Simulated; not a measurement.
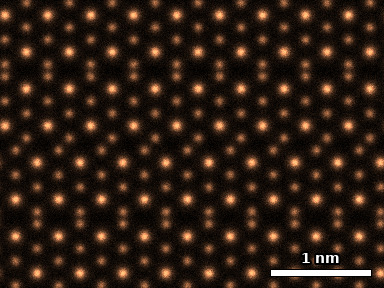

Integrated-DPC-like image of LaGa2 (I4_1/amd, No. 141) along [100]. Simulated as the projected potential of neutral atoms (B = 0.5 Å²) blurred by a 0.50 Å probe, the thin-sample limit of integrated differential phase contrast. Shot noise was added.

One planar defect was built into the perfect crystal by geometry alone, without relaxation. Host structure: the geometry relaxed with DFT, PAW plane waves, r2scan; the starting structure was generated, so it need not be a known form of this composition.

Find the planar defect and say what kind it is.

A planar fault (a stacking fault or antiphase boundary) runs horizontally about 15 Å below the top edge. The part above it is shifted along the boundary by 1/4 of the 4.37 Å repeat of the rows (1.1 Å to the right, the same as 3.3 Å to the left); both parts keep the same orientation.

Run time: the run behind this (6 atoms in its input) needed 3.5 min of wall time on 2 threads (processor not recorded). The command was `dft run input.yaml --threads 2 --pin off --max-ram 3584MiB --backend cpu --events-out ev --progress --plain --runs-dir out`. The program was a development build.
